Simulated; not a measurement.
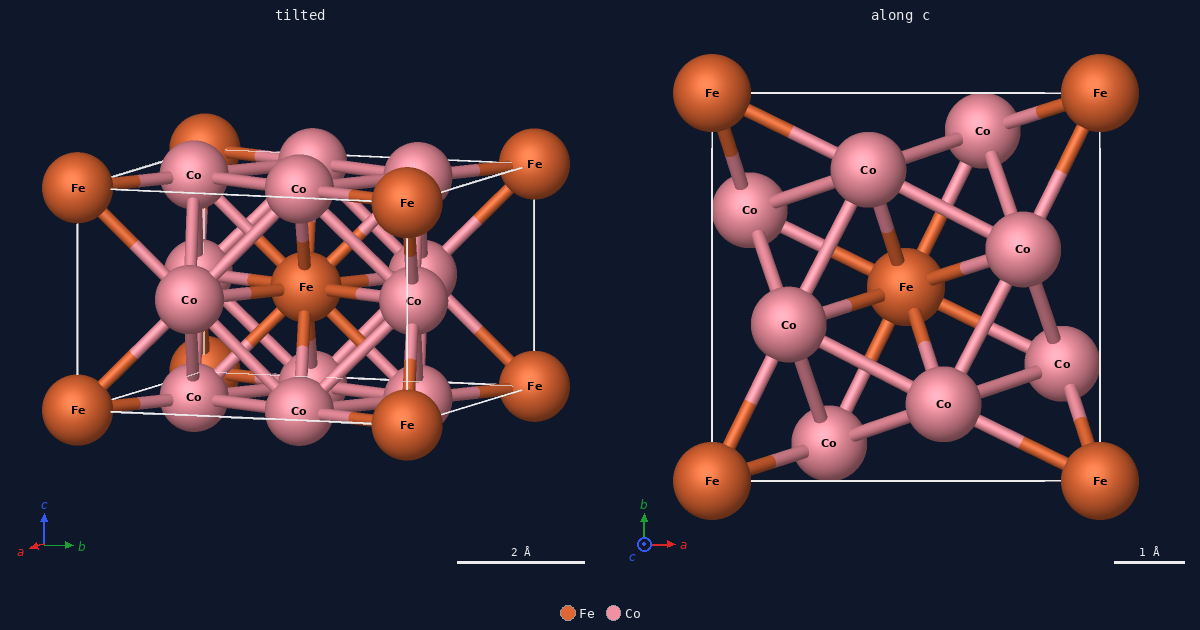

Ball-and-stick representation of a periodic structure, projected slightly off an axis and along the c axis. The conventional unit cell is drawn as a box. Cell: a = 5.60 Å, b = 5.60 Å, c = 3.55 Å, α = 90.00°, β = 90.00°, γ = 90.00°.

Starting structure: a structure type filled with these elements by a generator (whether the compound takes this form wasn't checked). Earlier steps of the study may have refined or changed the cell and positions. A calculation with the program used it as input.

**State composition, symmetry and coordination.**

The structure is one of FeCo$_{4}$. The symmetry is that of I4/m (No. 87), on a body-centred tetragonal lattice. Content of the cell: 2 Fe, 8 Co (Z = 2). The neighbours of Fe are twelve Co in a cuboctahedral arrangement at about 2.5 Å. Each Co atom is coordinated by nine Co and three Fe in a cuboctahedral arrangement (about 2.5 Å to Co, 2.5 Å to Fe). The bonds build a three-dimensional framework.

Electronic-structure method: DFT PBE, scalar-relativistic, plane waves, PAW. Parameters: a cutoff energy of 420 eV, k-points about 0.17 Å⁻¹ apart, Gaussian smearing of 0.1 eV, collinear spins.

**Which atoms carry magnetic moments in this run, and how do they order?**

The state reached is ferromagnetic. Sizes: Fe 2.6 μB and Co 1.7 μB; net moment 9.2 μB in the run's cell of 5 atoms.

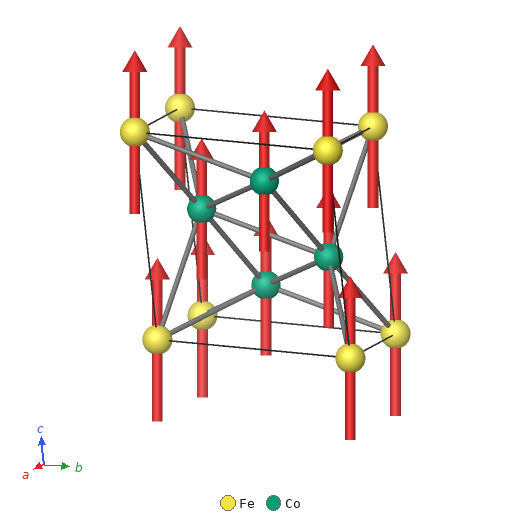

Site moments above 0.25 μB as arrows, small induced ones on non-metal atoms left out (red along the largest or up, blue against, purple across). The run's cell of 5 atoms is drawn in a reduced setting, so axes and origin can differ from the first picture.

**Does it come out as a metal, or with a gap?**

No gap: in this calculation bands cross the Fermi level.

**How are the electrons shared out in a Bader analysis?**

Fe +0.22 e; Co -0.05 e.

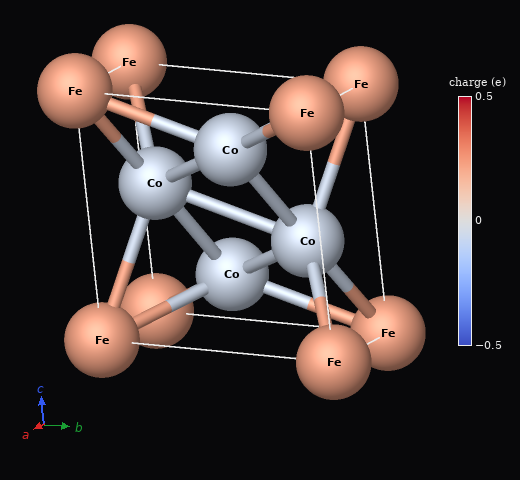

The atoms coloured by those charges. The run's cell of 5 atoms is drawn in a reduced setting, so axes and origin can differ from the first picture.

**Is the structure relaxed at this level of theory?**

Yes. All forces vanish to within 0.01 eV/Å. The pressure is 0.0 GPa, close to zero.

Time and hardware: the run behind this (5 atoms in its input, 2 SCF iterations) took 4.3 min of wall time on 4 threads of Intel Xeon at 2.5 GHz (Skylake/Cascade Lake), with a peak memory of 1.3 GiB. The command was `dft run input.yaml --threads 4 --pin off --max-ram 8192MiB --backend cpu --events-out ev --progress --plain --runs-dir out`. The host was shared, so the time is rough. The program was a development build.
